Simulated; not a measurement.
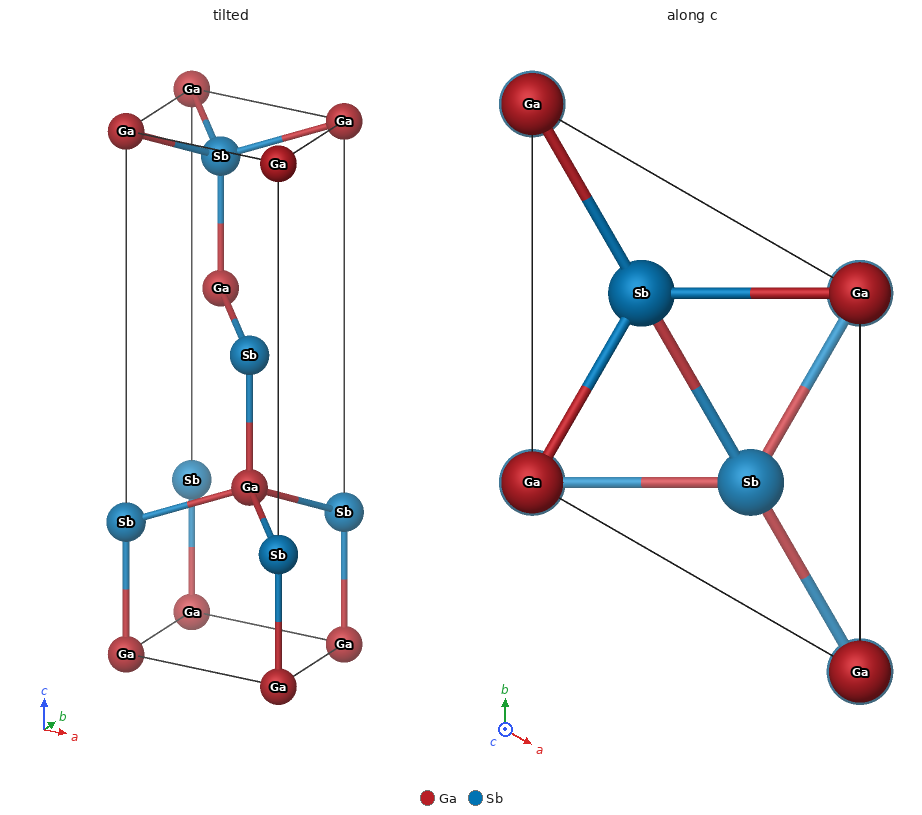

The figure gives a ball-and-stick picture of the atoms, viewed slightly off an axis and along the c axis. The frame is the conventional unit cell; atoms at its boundary are shown with their periodic copies.

GaSb, space group R3m (No. 160), a = 4.336 Å, b = 4.336 Å, c = 10.338 Å, α = 90.00°, β = 90.00°, γ = 120.00°. The model was built from a structure type filled with these elements by a generator (whether the compound takes this form wasn't checked). The cell was then strained or its atoms displaced on purpose. The program was used for an electronic-structure calculation on it.

This one geometry was computed with an electronic-structure code (DFT, plane waves, PAW) at three levels of theory: r2SCAN, PBE and HSE06. It was relaxed with r2SCAN and then strained.

Question: Which level gives the highest pressure at this volume, and what does that say about its equilibrium volume?

Answer: Highest: PBE (3.5 GPa), which points to the largest equilibrium volume. Lowest, with the smallest volume: r2SCAN (1.5 GPa) and HSE06 (1.8 GPa). Levels within 0.5 GPa of each other can't be told apart.

Question: How does the band gap change with the level of theory?

Answer: PBE: a gap of 0.14 eV, indirect; r2SCAN: a gap of 0.35 eV, indirect; HSE06: a gap of 0.67 eV, indirect.

Question: Collect the results in a table.

Answer:
| level | cutoff (eV) | k-mesh of the run's cell | gap (eV) | pressure (GPa) |
| --- | --- | --- | --- | --- |
| r2SCAN | 500 | 8×8×8 | 0.35 | 1.5 |
| PBE | 420 | 8×8×8 | 0.14 | 3.5 |
| HSE06 | 420 | 6×6×6 | 0.67 | 1.8 |

Gaps are taken on the k-mesh or band path of each run.

Wall-clock times with 2 atoms in the input: PBE single point, 2.1 s; r2SCAN single point, 5.7 s; HSE06 single point, 56 s. They ran on 4 threads (processor not recorded). Each time covers all that its run computed. The program was a development build.
